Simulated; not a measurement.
## AlCu5: a changed input and its effect

System: AlCu5 (Pmmm, 6 atoms in the cell).
Method of run 1: DFT PBE, scalar-relativistic, plane waves, PAW, no spin polarisation.

The structure was made by a generator, so it may or may not be a known phase. Text and figures count atoms from 1; the logs count them from 0 in places.

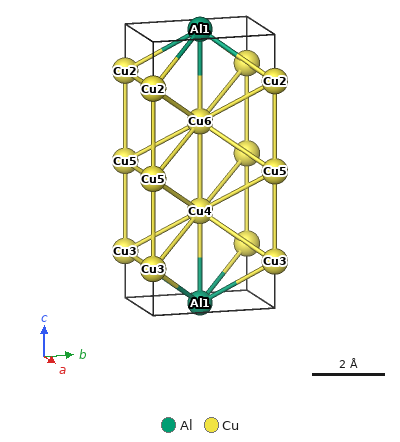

Figure 1. The input geometry (ball-and-stick view of the cell of the calculation, seen slightly off an axis; atoms are numbered from 1 in the order of the input). An atom can appear more than once, as a periodic image.

**Input file, run 1**
```yaml
crystal:
  lattice:
    - [2.655340077, 0.0, 0.0]
    - [0.0, 3.5755130201, 0.0]
    - [0.0, 0.0, 7.8352557354]
  atoms:
    - { symbol: Al, position: [0.5, 0.5, 0.0] }
    - { symbol: Cu, position: [0.0, 0.0, 0.8295857166] }
    - { symbol: Cu, position: [0.0, 0.0, 0.1704142834] }
    - { symbol: Cu, position: [0.5, 0.5, 0.3363064968] }
    - { symbol: Cu, position: [0.0, 0.0, 0.5] }
    - { symbol: Cu, position: [0.5, 0.5, 0.6636935032] }
basis:
  ecutwfc: 420
kpoints:
  mp_grid: { grid: [14, 12, 6] }
  band_path:
    path:
      - [[0.0, 0.0, 0.0], [0.5, 0.0, 0.0], [0.5, 0.5, 0.0], [0.0, 0.5, 0.0], [0.0, 0.0, 0.0], [0.0, 0.0, 0.5], [0.5, 0.0, 0.5], [0.5, 0.5, 0.5], [0.0, 0.5, 0.5], [0.0, 0.0, 0.5]]
      - [[0.5, 0.0, 0.0], [0.5, 0.0, 0.5]]
      - [[0.0, 0.5, 0.0], [0.0, 0.5, 0.5]]
      - [[0.5, 0.5, 0.0], [0.5, 0.5, 0.5]]
    npoints: 14
hamiltonian:
  xc: pbe
scf:
  occupations: { method: gaussian, width: 0.1 }
  n_extra_bands: 15
output:
  forces: true
  stress: true
  eigenvalues: true
  populations: true
  dos: { projected: true, de: 0.02, nscf_kmesh: { grid: [17, 15, 8] } }
  bader: true
  write_density: true
  write_potential: true
  elf: true
  volumetric_format: npy
```

Command:
```bash
dft run input.yaml --threads 1 --pin off --max-ram 2560MiB --backend cpu --events-out ev --progress --plain --runs-dir out
```

Hardware: 1 thread of Intel Xeon @ 2.50GHz (Skylake/Cascade Lake), 189 GiB of memory available, shared host.

**Output, shortened to warnings, some set-up lines, iterations and results (run 1)**
```
Basis set: ecut = 420 eV, 1461 PW (Γ), exchange–correlation on 36×48×108 points (8 copies of the dense FFT grid, shifted against one another)
Symmetry: 8 space group operations
k-points: 224 of 1008
Initial density: superposition of atomic densities (neutral atoms: chi_scale 0, normalization atom), corrected by the library's trained network
[...]
SCF iter   1: F=—  HF=-33663.914450 eV  |F-HF|=—  |Δ(HF+E_count)|=         —  Δρ=3.34e-3  dr2=7.62e-3  ethr=1.77e-3  ⟨swp⟩=5.0  Hψ=51697  notcnv=0  defer=386
SCF iter   2: F=—  HF=-33663.913623 eV  |F-HF|=—  |Δ(HF+E_count)|=   8.26e-4  Δρ=1.14e-3  dr2=1.38e-3  ethr=7.77e-6  ⟨swp⟩=1.8  Hψ=18282  notcnv=0  defer=526
SCF iter   3: F=—  HF=-33663.913392 eV  |F-HF|=—  |Δ(HF+E_count)|=   2.31e-4  Δρ=7.83e-4  dr2=7.00e-4  ethr=1.41e-6  ⟨swp⟩=2.3  Hψ=20879  notcnv=0  defer=526
SCF iter   4: F=—  HF=-33663.913286 eV  |F-HF|=—  |Δ(HF+E_count)|=   1.06e-4  Δρ=1.84e-4  dr2=8.24e-5  ethr=7.15e-7  ⟨swp⟩=1.7  Hψ=15277  notcnv=0  defer=526
SCF iter   5: F=—  HF=-33663.913217 eV  |F-HF|=—  |Δ(HF+E_count)|=   6.93e-5  Δρ=1.15e-4  dr2=9.42e-6  ethr=8.41e-8  ⟨swp⟩=2.2  Hψ=18214  notcnv=0  defer=526
SCF iter   6: F=—  HF=-33663.913215 eV  |F-HF|=—  |Δ(HF+E_count)|=   1.53e-6  Δρ=9.45e-5  dr2=5.80e-6  ethr=9.62e-9  ⟨swp⟩=2.0  Hψ=21412  notcnv=0  defer=526
SCF iter   7: F=—  HF=-33663.913215 eV  |F-HF|=—  |Δ(HF+E_count)|=   8.05e-7  Δρ=1.60e-5  dr2=5.30e-7  ethr=5.92e-9  ⟨swp⟩=2.0  Hψ=17762  notcnv=0  defer=526
SCF iter   8: F=—  HF=-33663.913214 eV  |F-HF|=—  |Δ(HF+E_count)|=   4.09e-8  Δρ=1.04e-5  dr2=1.16e-7  ethr=5.41e-10  ⟨swp⟩=2.1  Hψ=18885  notcnv=0  defer=526
SCF iter   9: F=-33663.913214 eV  HF=-33663.913214 eV  |F-HF|=9.17e-9  |Δ(HF+E_count)|=   7.68e-9  Δρ=1.87e-6  dr2=1.02e-8  ethr=1.02e-10  ⟨swp⟩=11.6  Hψ=93864  notcnv=0
SCF 1 converged in 9 iterations: F = -33663.913214 eV  dr2 = 1.02e-8
NSCF: frozen V_eff on 172 k-points
NSCF: frozen V_eff on 360 k-points
SCF converged after 9 iterations
Free energy (F): -33663.913214 eV
Harris-Foulkes:  -33663.913214 eV  (|F-HF|=9.17e-9)
Internal energy: -33663.903945 eV  (E = F + TS)
E sigma→0 (E₀):  -33663.908580 eV
Entropy (-TS):   -0.009270 eV (-1.545 meV/atom)
Fermi energy:    15.188342 eV
--- Per-component energies (eV) ---
  E_band       = -1934.758460
  E_kinetic    = 1522.965461
  E_local      = -24063.917425  (includes V_loc(G=0)·N_el)
  E_nonlocal   = 1956.803891
  E_hartree    = 10758.585965
  E_xc         = -488.252177
  E_vxc        = -607.788674  (∫ρ·V_xc dr)
  E_paw        = -8780.139528  (= ΣΔE_a)
  E_vpaw       = -2259.985502  (= ΣTr[D̂ρ^β])
  E_aug_tail   = 0.001356  (compensation charges beyond the density's cutoff)
  E_ewald      = -14569.951487
  E_smearing   = -0.009270  (= −TS)
  E_closure    = -0.000000  (closes the sum)
  Σ components = -33663.913214   (vs F -33663.913214, Δ=0.00e0)
--- Forces (eV/Å), atoms counted from 1 ---
  atom   1  Al    -0.00000000     0.00000000     0.00000000
  atom   2  Cu     0.00000000     0.00000000    -0.00043075
  atom   3  Cu     0.00000000     0.00000000     0.00043075
  atom   4  Cu     0.00000000     0.00000000     0.00119638
  atom   5  Cu     0.00000000     0.00000000     0.00000000
  atom   6  Cu     0.00000000     0.00000000    -0.00119638
  max |Σ_I F_I| component: 7.89e-31 eV/Å
--- Stress (GPa, compression-positive) ---
       -0.002195       0.000000       0.000000
        0.000000       0.025057       0.000000
        0.000000       0.000000      -0.012768
  P = ⅓ Tr σ = 0.0034 GPa (0.034 kbar)
--- Löwdin populations: 6 sites ---
  site symbol       q [e]
     0     Al      3.7662
     1     Cu     18.5705
     2     Cu     18.5705
     3     Cu     18.7520
     4     Cu     18.8322
     5     Cu     18.7520
  spilling = 0.007719 (of n_electrons = 98.000000)
--- Bader charges: 6 sites ---
  site symbol  charge [e]  shift [e]
     0     Al      1.2122     0.0017
     1     Cu     -0.4989     0.0006
     2     Cu     -0.4989     0.0006
     3     Cu     -0.1030     0.0002
     4     Cu     -0.0086     0.0000
     5     Cu     -0.1030     0.0002
  estimated error of the sums over rays = 5.0e-4 e
```

The input of run 2 differs as follows (lines with − go, lines with + come):
```diff
-  xc: pbe
+  xc: lda
-  write_density: true
-  write_potential: true
-  elf: true
-  volumetric_format: npy
```

How does run 2 compare with run 1?

The total energies belong to different methods, so their difference says nothing on which is more stable or more accurate. The pressure goes from 0.00 to −11.95 GPa. The largest force goes from 0.001 to 0.131 eV/Å. The functional changes from PBE to LDA. Along LDA, PBEsol, PBE and RPBE the binding weakens and the preferred volume grows, so the same cell is under more pressure with the later ones. The SCF takes 10 iterations against 9.

**Output, shortened to warnings, some set-up lines, iterations and results (run 2)**
```
Basis set: ecut = 420 eV, 1461 PW (Γ)
Symmetry: 8 space group operations
k-points: 224 of 1008
Initial density: superposition of atomic densities (neutral atoms: chi_scale 0, normalization atom), corrected by the library's trained network
[...]
SCF iter   1: F=—  HF=-33291.828661 eV  |F-HF|=—  |Δ(HF+E_count)|=         —  Δρ=1.74e-2  dr2=1.01e-1  ethr=1.77e-3  ⟨swp⟩=5.0  Hψ=52071  notcnv=0  defer=382
SCF iter   2: F=—  HF=-33291.801959 eV  |F-HF|=—  |Δ(HF+E_count)|=   2.67e-2  Δρ=2.47e-3  dr2=1.12e-2  ethr=1.04e-4  ⟨swp⟩=2.0  Hψ=23815  notcnv=0  defer=1882
SCF iter   3: F=—  HF=-33291.800750 eV  |F-HF|=—  |Δ(HF+E_count)|=   1.21e-3  Δρ=2.12e-3  dr2=6.58e-3  ethr=1.14e-5  ⟨swp⟩=1.0  Hψ=12402  notcnv=0  defer=1882
SCF iter   4: F=—  HF=-33291.799724 eV  |F-HF|=—  |Δ(HF+E_count)|=   1.03e-3  Δρ=5.03e-4  dr2=1.20e-3  ethr=6.72e-6  ⟨swp⟩=1.2  Hψ=12543  notcnv=0  defer=1882
SCF iter   5: F=—  HF=-33291.799584 eV  |F-HF|=—  |Δ(HF+E_count)|=   1.39e-4  Δρ=5.59e-4  dr2=1.76e-4  ethr=1.22e-6  ⟨swp⟩=1.8  Hψ=14843  notcnv=0  defer=1882
SCF iter   6: F=—  HF=-33291.799548 eV  |F-HF|=—  |Δ(HF+E_count)|=   3.59e-5  Δρ=1.11e-4  dr2=8.52e-6  ethr=1.80e-7  ⟨swp⟩=2.0  Hψ=18274  notcnv=0  defer=1882
SCF iter   7: F=—  HF=-33291.799550 eV  |F-HF|=—  |Δ(HF+E_count)|=   1.67e-6  Δρ=4.51e-5  dr2=2.58e-6  ethr=8.69e-9  ⟨swp⟩=2.0  Hψ=21200  notcnv=0  defer=1882
SCF iter   8: F=—  HF=-33291.799550 eV  |F-HF|=—  |Δ(HF+E_count)|=   5.14e-7  Δρ=1.62e-5  dr2=2.05e-7  ethr=2.63e-9  ⟨swp⟩=2.5  Hψ=21012  notcnv=0  defer=1882
SCF iter   9: F=—  HF=-33291.799550 eV  |F-HF|=—  |Δ(HF+E_count)|=   1.14e-8  Δρ=1.45e-5  dr2=1.43e-7  ethr=1.02e-10  ⟨swp⟩=9.1  Hψ=68361  notcnv=0
SCF iter  10: F=-33291.799550 eV  HF=-33291.799550 eV  |F-HF|=1.62e-9  |Δ(HF+E_count)|=   2.25e-8  Δρ=2.71e-6  dr2=4.25e-9  ethr=1.02e-10  ⟨swp⟩=3.9  Hψ=41265  notcnv=0
SCF 1 converged in 10 iterations: F = -33291.799550 eV  dr2 = 4.25e-9
NSCF: frozen V_eff on 172 k-points
NSCF: frozen V_eff on 360 k-points
SCF converged after 10 iterations
Free energy (F): -33291.799550 eV
Harris-Foulkes:  -33291.799550 eV  (|F-HF|=1.62e-9)
Internal energy: -33291.790584 eV  (E = F + TS)
E sigma→0 (E₀):  -33291.795067 eV
Entropy (-TS):   -0.008965 eV (-1.494 meV/atom)
Fermi energy:    14.787661 eV
--- Per-component energies (eV) ---
  E_band       = -1955.418337
  E_kinetic    = 1525.666111
  E_local      = -24080.568393  (includes V_loc(G=0)·N_el)
  E_nonlocal   = 1979.375652
  E_hartree    = 10745.121740
  E_xc         = -485.377814
  E_vxc        = -607.797329  (∫ρ·V_xc dr)
  E_paw        = -8408.361425  (= ΣΔE_a)
  E_vpaw       = -2262.335722  (= ΣTr[D̂ρ^β])
  E_aug_tail   = 0.001016  (compensation charges beyond the density's cutoff)
  E_ewald      = -14569.951487
  E_core_change = 2.304017  (= ΣΔE_core)
  E_smearing   = -0.008965  (= −TS)
  E_closure    = -0.000000  (closes the sum)
  Σ components = -33291.799550   (vs F -33291.799550, Δ=0.00e0)
--- Forces (eV/Å), atoms counted from 1 ---
  atom   1  Al     0.00000000     0.00000000     0.00000000
  atom   2  Cu     0.00000000     0.00000000    -0.13108987
  atom   3  Cu     0.00000000     0.00000000     0.13108987
  atom   4  Cu     0.00000000     0.00000000     0.07042994
  atom   5  Cu     0.00000000     0.00000000     0.00000000
  atom   6  Cu     0.00000000     0.00000000    -0.07042994
  max |Σ_I F_I| component: 0.00e0 eV/Å
--- Stress (GPa, compression-positive) ---
      -11.666066       0.000000       0.000000
        0.000000     -11.997294       0.000000
        0.000000       0.000000     -12.199138
  P = ⅓ Tr σ = -11.9542 GPa (-119.542 kbar)
--- Löwdin populations: 6 sites ---
  site symbol       q [e]
     0     Al      3.7440
     1     Cu     18.5804
     2     Cu     18.5804
     3     Cu     18.7577
     4     Cu     18.8355
     5     Cu     18.7577
  spilling = 0.007595 (of n_electrons = 98.000000)
--- Bader charges: 6 sites ---
  site symbol  charge [e]  shift [e]
     0     Al      1.1794     0.0017
     1     Cu     -0.4826     0.0006
     2     Cu     -0.4826     0.0006
     3     Cu     -0.1026     0.0002
     4     Cu     -0.0090     0.0000
     5     Cu     -0.1026     0.0002
  estimated error of the sums over rays = 2.8e-4 e
```

**The two runs side by side**

```tsv
quantity	run 1	run 2
outcome	converged	converged
free energy per atom (eV)	−5610.6522	−5548.6333
energy per atom, smearing taken to zero (eV)	−5610.6514	−5548.6325
gap on the mesh (eV)	0.00	0.00
pressure (GPa)	0.00	−11.95
largest force (eV/Å)	0.001	0.131
SCF iterations	9	10
irreducible k-points	224	224
plane waves at Γ	1461	1461
wall time (shared host)	6.7 min	6.1 min
```

For run 2: The cell is under a tension of 12.0 GPa at this level, so it is not at its volume of zero pressure.
